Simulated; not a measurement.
Run report: NiSi₂, geometry relaxation (part 2 of 3)

NiSi₂ (I4/mmm, 3 atoms in the cell); DFT, PBE, PAW with the program's default frozen-core files, scalar-relativistic, no spin polarisation; cutoff 420 eV, 14×14×14 k-mesh, Fermi–Dirac smearing of 0.05 eV. The structure was built on a prototype by a generator; it need not be a known phase. It belongs to a series of runs on one base structure; here: cell relaxed at zero pressure.

Geometry of the input (Å; fractional positions):
```
-1.4781  1.4781  3.6213
1.4781  -1.4781  3.6213
1.4781  1.4781  -3.6213
Ni 0.0000  0.0000  0.0000
Si 0.3350  0.3350  0.0000
Si -0.3350  -0.3350  -0.0000
```

Log, continued:
```
SCF iter   1: F=—  HF=-7111.279274 eV  |F-HF|=—  |Δ(HF+E_count)|=         —  Δρ=1.58e-4  dr2=1.04e-5  ethr=3.71e-8  ⟨swp⟩=2.2  Hψ=25023  notcnv=0
preconditioner: auto → Kerker (q_TF=auto, 2.558 Å⁻¹)  [metal: Δε(μ)=0.009 eV  Ē_g=7.482 eV  σ=0.050 eV  W_gap=0.05  n_scr=10 (ndim 8)  ℏωp=25.4 eV  f_vac=0.000  D(μ)=1.67/eV (n_scr^D=14)]
SCF iter   2: F=—  HF=-7111.279264 eV  |F-HF|=—  |Δ(HF+E_count)|=   9.71e-6  Δρ=9.15e-5  dr2=4.20e-6  ethr=3.71e-8  ⟨swp⟩=1.0  Hψ=4148  notcnv=0
SCF iter   3: F=—  HF=-7111.279262 eV  |F-HF|=—  |Δ(HF+E_count)|=   1.36e-6  Δρ=1.86e-5  dr2=7.38e-8  ethr=1.62e-8  ⟨swp⟩=2.1  Hψ=5947  notcnv=0
iter 4 did not close the SCF: its close was put off for the readings that it lacked (scf_convergence_deferred on its scf_iter line)
SCF iter   4: F=-7111.279262 eV  HF=-7111.279262 eV  |F-HF|=3.29e-9  |Δ(HF+E_count)|=   1.16e-8  Δρ=5.06e-6  dr2=7.63e-9  ethr=2.84e-10  ⟨swp⟩=2.3  Hψ=7373  notcnv=0
iter 5 did not close the SCF: its close was put off for the readings that it lacked (scf_convergence_deferred on its scf_iter line)
SCF iter   5: F=-7111.279262 eV  HF=-7111.279262 eV  |F-HF|=3.25e-10  |Δ(HF+E_count)|=  4.16e-10  Δρ=1.71e-6  dr2=9.50e-10  ethr=2.94e-11  ⟨swp⟩=1.5  Hψ=4271  notcnv=0
SCF iter   6: F=-7111.279262 eV  HF=-7111.279262 eV  |F-HF|=9.09e-12  |Δ(HF+E_count)|=  3.82e-11  Δρ=2.26e-7  dr2=2.04e-11  ethr=3.65e-12  ⟨swp⟩=5.1  Hψ=24224  notcnv=0
SCF 7 converged in 6 iterations: F = -7111.279262 eV  dr2 = 2.04e-11
relax step   7: F+E_penalty+E_count = -7111.27926246 eV  Δ(F+E_penalty+E_count) = -2.108e-5 eV  max|allowed force component| = 2.185e-4 eV/Å  Δτ_max = 0.0006 Å  P = -0.004 GPa  Ω = 38.319 Å³  energy of the carried Pulay correction = -2.057e-3 eV  (6 SCF iters, accepted)
Initial wavefunctions: pseudopotential atomic-orbital guess (no wavefunctions were taken with the density)
iter 1 solved again at ethr=5.34e-7 eV; its pass at ethr=3.10e-3 eV (dr2=1.39e-4 eV) is discarded
SCF iter   1: F=—  HF=-7111.291493 eV  |F-HF|=—  |Δ(HF+E_count)|=         —  Δρ=2.09e-3  dr2=6.95e-5  ethr=5.34e-7  ⟨swp⟩=2.7  Hψ=30874  notcnv=0
preconditioner: auto → Kerker (q_TF=auto, 2.558 Å⁻¹)  [metal: Δε(μ)=0.009 eV  Ē_g=7.481 eV  σ=0.050 eV  W_gap=0.04  n_scr=10 (ndim 8)  ℏωp=25.4 eV  f_vac=0.000  D(μ)=1.67/eV (n_scr^D=14)]
SCF iter   2: F=—  HF=-7111.294093 eV  |F-HF|=—  |Δ(HF+E_count)|=   2.60e-3  Δρ=1.35e-3  dr2=1.94e-4  ethr=2.67e-7  ⟨swp⟩=2.0  Hψ=7331  notcnv=0
SCF iter   3: F=—  HF=-7111.294927 eV  |F-HF|=—  |Δ(HF+E_count)|=   8.34e-4  Δρ=2.81e-4  dr2=1.02e-5  ethr=2.67e-7  ⟨swp⟩=1.6  Hψ=5016  notcnv=0
SCF iter   4: F=—  HF=-7111.294953 eV  |F-HF|=—  |Δ(HF+E_count)|=   2.61e-5  Δρ=2.44e-5  dr2=1.03e-7  ethr=3.91e-8  ⟨swp⟩=2.0  Hψ=5571  notcnv=0
SCF iter   5: F=—  HF=-7111.294952 eV  |F-HF|=—  |Δ(HF+E_count)|=   8.88e-7  Δρ=1.27e-5  dr2=5.48e-8  ethr=3.96e-10  ⟨swp⟩=2.0  Hψ=7318  notcnv=0
SCF iter   6: F=—  HF=-7111.294952 eV  |F-HF|=—  |Δ(HF+E_count)|=   3.12e-9  Δρ=3.51e-6  dr2=4.20e-9  ethr=2.11e-10  ⟨swp⟩=1.0  Hψ=4148  notcnv=0
SCF iter   7: F=—  HF=-7111.294952 eV  |F-HF|=—  |Δ(HF+E_count)|=  5.91e-10  Δρ=7.60e-7  dr2=2.35e-10  ethr=1.61e-11  ⟨swp⟩=1.1  Hψ=4202  notcnv=0
SCF iter   8: F=-7111.294952 eV  HF=-7111.294952 eV  |F-HF|=0.00e0  |Δ(HF+E_count)|=  5.46e-12  Δρ=9.75e-8  dr2=1.63e-12  ethr=1.00e-12  ⟨swp⟩=5.9  Hψ=19776  notcnv=0
SCF 8 converged in 8 iterations: F = -7111.294952 eV  dr2 = 1.63e-12
relax step   8: F+E_penalty+E_count = -7111.29495215 eV  Δ(F+E_penalty+E_count) = -1.569e-2 eV  max|allowed force component| = 1.397e-3 eV/Å  Δτ_max = 0.0000 Å  P = +0.799 GPa  Ω = 38.319 Å³  stress off target by 1.14e0 GPa  SCF on the basis re-selected at this cell (its energy is not comparable with the rows above)  (8 SCF iters)
basis re-selected at this cell: Δ(F+E_penalty+E_count) = -1.569e-2 eV, ΔP = +0.803 GPa vs the last step (what re-selecting the basis moved, of the pressure what is left beyond the Pulay correction that the steps carried, after the strain that the cell walked since its last selection, with what the two solves' SCF thresholds leave and, on support functions, any second-order correction that the steps lacked; it is no measure of the basis error at this ecutwfc). This SCF's stress stands 1.14e0 GPa from its target on what of the cell is left free (relax.cell.stress_tol is 5.00e-2 GPa) and its largest allowed force component is 1.40e-3 eV/Å (relax.f_tol is 5.00e-3 eV/Å): not within both, so this SCF does not close the relaxation
Crystal: 3 atoms, lattice volume = 38.543 Å³
Basis set: ecut = 420 eV, 759 PW (Γ), exchange–correlation on 60×60×60 points (8 copies of the dense FFT grid, shifted against one another)
iter 1 solved again at ethr=1.38e-6 eV; its pass at ethr=3.10e-3 eV (dr2=3.60e-4 eV) is discarded
SCF iter   1: F=—  HF=-7111.296368 eV  |F-HF|=—  |Δ(HF+E_count)|=         —  Δρ=1.17e-3  dr2=3.32e-4  ethr=1.38e-6  ⟨swp⟩=2.0  Hψ=24489  notcnv=0
preconditioner: auto → Kerker (q_TF=auto, 2.555 Å⁻¹)  [metal: Δε(μ)=0.008 eV  Ē_g=7.461 eV  σ=0.050 eV  W_gap=0.04  n_scr=10 (ndim 8)  ℏωp=25.4 eV  f_vac=0.000  D(μ)=1.71/eV (n_scr^D=14)]
SCF iter   2: F=—  HF=-7111.296316 eV  |F-HF|=—  |Δ(HF+E_count)|=   5.23e-5  Δρ=5.26e-4  dr2=8.28e-5  ethr=1.28e-6  ⟨swp⟩=1.0  Hψ=4148  notcnv=0
SCF iter   3: F=—  HF=-7111.296278 eV  |F-HF|=—  |Δ(HF+E_count)|=   3.75e-5  Δρ=1.54e-4  dr2=8.17e-6  ethr=3.19e-7  ⟨swp⟩=1.8  Hψ=5766  notcnv=0
SCF iter   4: F=—  HF=-7111.296277 eV  |F-HF|=—  |Δ(HF+E_count)|=   1.64e-6  Δρ=4.71e-5  dr2=5.37e-7  ethr=3.14e-8  ⟨swp⟩=2.5  Hψ=6305  notcnv=0
iter 5 did not close the SCF: its close was put off for the readings that it lacked (scf_convergence_deferred on its scf_iter line)
SCF iter   5: F=-7111.296277 eV  HF=-7111.296277 eV  |F-HF|=1.88e-8  |Δ(HF+E_count)|=   7.72e-8  Δρ=1.10e-5  dr2=2.65e-8  ethr=2.07e-9  ⟨swp⟩=1.3  Hψ=4684  notcnv=0
SCF iter   6: F=-7111.296277 eV  HF=-7111.296277 eV  |F-HF|=4.58e-10  |Δ(HF+E_count)|=   2.40e-9  Δρ=2.13e-6  dr2=1.41e-9  ethr=1.02e-10  ⟨swp⟩=5.3  Hψ=24892  notcnv=0
SCF 9 converged in 6 iterations: F = -7111.296277 eV  dr2 = 1.41e-9
relax step   9: F+E_penalty+E_count = -7111.29627674 eV  Δ(F+E_penalty+E_count) = -1.325e-3 eV  max|allowed force component| = 1.619e-4 eV/Å  Δτ_max = 0.0008 Å  P = +0.126 GPa  Ω = 38.543 Å³  energy of the carried Pulay correction = -5.449e-5 eV  (6 SCF iters, dr2 threshold 3.00e-7 eV, accepted)
Crystal: 3 atoms, lattice volume = 38.587 Å³
iter 1 solved again at ethr=6.17e-8 eV; its pass at ethr=3.10e-3 eV (dr2=1.60e-5 eV) is discarded
SCF iter   1: F=—  HF=-7111.296319 eV  |F-HF|=—  |Δ(HF+E_count)|=         —  Δρ=2.37e-4  dr2=1.40e-5  ethr=6.17e-8  ⟨swp⟩=2.0  Hψ=23853  notcnv=0
preconditioner: auto → Kerker (q_TF=auto, 2.555 Å⁻¹)  [metal: Δε(μ)=0.006 eV  Ē_g=7.455 eV  σ=0.050 eV  W_gap=0.03  n_scr=10 (ndim 8)  ℏωp=25.4 eV  f_vac=0.000  D(μ)=1.72/eV (n_scr^D=14)]
SCF iter   2: F=—  HF=-7111.296309 eV  |F-HF|=—  |Δ(HF+E_count)|=   9.78e-6  Δρ=1.09e-4  dr2=3.65e-6  ethr=5.40e-8  ⟨swp⟩=1.0  Hψ=4148  notcnv=0
SCF iter   3: F=—  HF=-7111.296308 eV  |F-HF|=—  |Δ(HF+E_count)|=   1.03e-6  Δρ=3.05e-5  dr2=3.23e-7  ethr=1.40e-8  ⟨swp⟩=1.9  Hψ=5807  notcnv=0
iter 4 did not close the SCF: its close was put off for the readings that it lacked (scf_convergence_deferred on its scf_iter line)
SCF iter   4: F=-7111.296308 eV  HF=-7111.296308 eV  |F-HF|=1.41e-8  |Δ(HF+E_count)|=   6.43e-8  Δρ=9.83e-6  dr2=2.30e-8  ethr=1.24e-9  ⟨swp⟩=2.5  Hψ=6338  notcnv=0
iter 5 did not close the SCF: its close was put off for the readings that it lacked (scf_convergence_deferred on its scf_iter line)
SCF iter   5: F=-7111.296308 eV  HF=-7111.296308 eV  |F-HF|=6.48e-10  |Δ(HF+E_count)|=   3.02e-9  Δρ=2.20e-6  dr2=1.01e-9  ethr=8.86e-11  ⟨swp⟩=1.4  Hψ=4810  notcnv=0
SCF iter   6: F=-7111.296308 eV  HF=-7111.296308 eV  |F-HF|=1.55e-11  |Δ(HF+E_count)|=  1.14e-10  Δρ=4.45e-7  dr2=6.27e-11  ethr=3.87e-12  ⟨swp⟩=4.5  Hψ=22080  notcnv=0
SCF 10 converged in 6 iterations: F = -7111.296308 eV  dr2 = 6.27e-11
relax step  10: F+E_penalty+E_count = -7111.29630775 eV  Δ(F+E_penalty+E_count) = -3.101e-5 eV  max|allowed force component| = 4.536e-4 eV/Å  Δτ_max = 0.0001 Å  P = -0.002 GPa  Ω = 38.587 Å³  energy of the carried Pulay correction = -6.571e-5 eV  (6 SCF iters, dr2 threshold 8.78e-8 eV, accepted)
iter 1 solved again at ethr=4.74e-7 eV; its pass at ethr=3.10e-3 eV (dr2=1.23e-4 eV) is discarded
SCF iter   1: F=—  HF=-7111.296307 eV  |F-HF|=—  |Δ(HF+E_count)|=         —  Δρ=2.71e-4  dr2=5.88e-7  ethr=4.74e-7  ⟨swp⟩=2.7  Hψ=31000  notcnv=0
preconditioner: auto → Kerker (q_TF=auto, 2.555 Å⁻¹)  [metal: Δε(μ)=0.006 eV  Ē_g=7.454 eV  σ=0.050 eV  W_gap=0.03  n_scr=10 (ndim 8)  ℏωp=25.4 eV  f_vac=0.000  D(μ)=1.72/eV (n_scr^D=14)]
SCF iter   2: F=—  HF=-7111.296353 eV  |F-HF|=—  |Δ(HF+E_count)|=   4.57e-5  Δρ=1.38e-4  dr2=1.52e-7  ethr=2.26e-9  ⟨swp⟩=1.9  Hψ=5054  notcnv=0
SCF iter   3: F=—  HF=-7111.296372 eV  |F-HF|=—  |Δ(HF+E_count)|=   1.90e-5  Δρ=9.07e-7  dr2=7.08e-11  ethr=5.85e-10  ⟨swp⟩=1.0  Hψ=4148  notcnv=0
iter 4 did not close the SCF: its close was put off for the readings that it lacked (scf_convergence_deferred on its scf_iter line)
SCF iter   4: F=-7111.296372 eV  HF=-7111.296372 eV  |F-HF|=1.18e-11  |Δ(HF+E_count)|=  4.06e-10  Δρ=1.99e-7  dr2=1.37e-11  ethr=1.00e-12  ⟨swp⟩=2.0  Hψ=7087  notcnv=0
iter 5 did not close the SCF: its close was put off for the readings that it lacked (scf_convergence_deferred on its scf_iter line)
SCF iter   5: F=-7111.296372 eV  HF=-7111.296372 eV  |F-HF|=3.64e-12  |Δ(HF+E_count)|=  1.82e-12  Δρ=1.50e-7  dr2=5.31e-12  ethr=1.00e-12  ⟨swp⟩=1.0  Hψ=4148  notcnv=0
iter 6 did not close the SCF: its close was put off for the readings that it lacked (scf_convergence_deferred on its scf_iter line)
SCF iter   6: F=-7111.296372 eV  HF=-7111.296372 eV  |F-HF|=6.37e-12  |Δ(HF+E_count)|=  1.82e-12  Δρ=4.19e-8  dr2=3.77e-13  ethr=1.00e-12  ⟨swp⟩=1.0  Hψ=4148  notcnv=0
iter 7 did not close the SCF: its close was put off for the readings that it lacked (scf_convergence_deferred on its scf_iter line)
SCF iter   7: F=-7111.296372 eV  HF=-7111.296372 eV  |F-HF|=1.82e-12  |Δ(HF+E_count)|=  2.73e-12  Δρ=8.48e-9  dr2=1.62e-14  ethr=1.00e-12  ⟨swp⟩=1.0  Hψ=4148  notcnv=0
SCF iter   8: F=-7111.296372 eV  HF=-7111.296372 eV  |F-HF|=9.09e-13  |Δ(HF+E_count)|=  9.09e-13  Δρ=1.24e-9  dr2=3.78e-16  ethr=1.00e-12  ⟨swp⟩=3.0  Hψ=14500  notcnv=0
SCF 11 converged in 8 iterations: F = -7111.296372 eV  dr2 = 3.78e-16
relax step  11: F+E_penalty+E_count = -7111.29637153 eV  Δ(F+E_penalty+E_count) = -6.378e-5 eV  max|allowed force component| = 4.430e-4 eV/Å  Δτ_max = 0.0000 Å  P = -0.004 GPa  Ω = 38.587 Å³  stress off target by 1.82e-2 GPa  SCF on the basis re-selected at this cell (its energy is not comparable with the rows above)  (8 SCF iters)
```

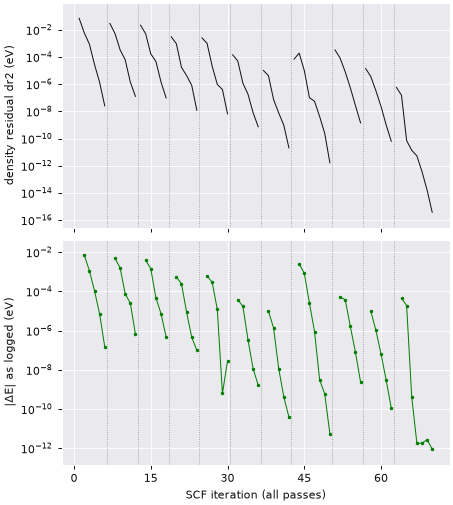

Convergence of the self-consistent field: density residual dr2 and size of the energy change against the SCF iteration. The dotted lines part the SCF passes of the relaxation: geometry steps, rejected trials and re-solves on a re-selected basis. The 11 passes take 6 to 8 iterations each, 70 in all.

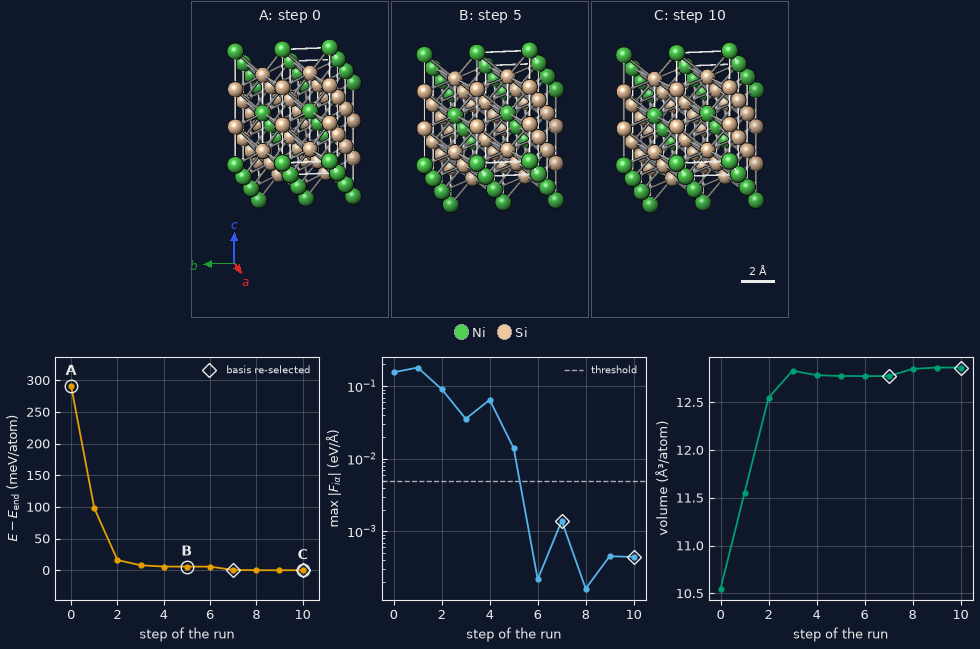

Frames of the relaxation (ball-and-stick view of the cell 2 times as large as that of the calculation, set on its symmetry axes, repeated 3 × 2 × 1, seen at an oblique angle) above the curves, on which the letters mark them (the first geometry is step 0 here and step 1 in the log).

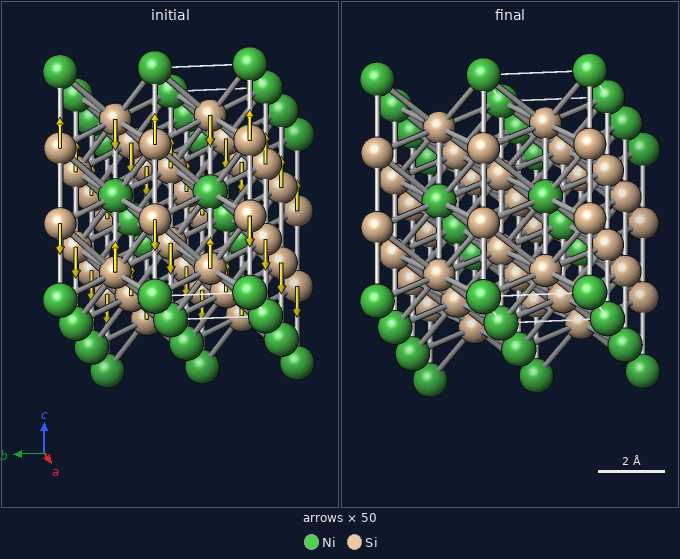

Before (left) and after (right) the relaxation, at one scale (ball-and-stick view of the cell 2 times as large as that of the calculation, set on its symmetry axes, repeated 3 × 2 × 1, seen at an oblique angle). The yellow arrows give the displacements (without the part carried along by the change of the cell), magnified 50 times. The largest moves relative to the cell, 0.020 Å, are those of Si2 and Si3. Ni stays in place. Cell: a = b 2.956 → 3.312 Å (+12.0 %), c 7.243 → 7.034 Å (−2.9 %). Volume +21.9 %. Among the contacts that change: Ni1–Si2 2.408 → 2.623 Å, Si2–Si3 2.426 → 2.612 Å. The space group stays I4/mmm (No. 139). Over 8 geometry steps the energy falls by 291 meV per atom. The largest force component goes from 0.16 to 0.00044 eV/Å. Pressure: 39.88 GPa at the start and 0.00 GPa at the end. The energy change given includes the shifts at the re-selections in mid-walk, which come without any move. A last SCF at the same geometry on a re-selected plane-wave basis shifts the energy by next to nothing (0.0 meV per atom). (Atoms are counted from 1 in the order of the input.)

```
basis re-selected at this cell: Δ(F+E_penalty+E_count) = -6.378e-5 eV, ΔP = -0.002 GPa vs the last step (what re-selecting the basis moved, of the pressure what is left beyond the Pulay correction that the steps carried, after the strain that the cell walked since its last selection, with what the two solves' SCF thresholds leave and, on support functions, any second-order correction that the steps lacked; it is no measure of the basis error at this ecutwfc). This SCF's stress stands 1.82e-2 GPa from its target on what of the cell is left free (relax.cell.stress_tol is 5.00e-2 GPa) and its largest allowed force component is 4.43e-4 eV/Å (relax.f_tol is 5.00e-3 eV/Å): within both
SCF converged after 8 iterations
Free energy (F): -7111.296372 eV
Harris-Foulkes:  -7111.296372 eV  (|F-HF|=9.09e-13)
Internal energy: -7111.282465 eV  (E = F + TS)
E sigma→0 (E₀):  -7111.289418 eV
Entropy (-TS):   -0.013907 eV (-4.636 meV/atom)
Fermi energy:    13.584758 eV
```

The run behind this (3 atoms in its input) took 49 s of wall time on one thread of Intel Xeon 6975P-C (Granite Rapids), with a peak memory of 0.5 GiB. The command was `dft run input.yaml --threads 1 --pin off --max-ram 3072MiB --backend cpu --events-out ev --progress --plain --runs-dir out`. The host was shared, and the program was a development build.
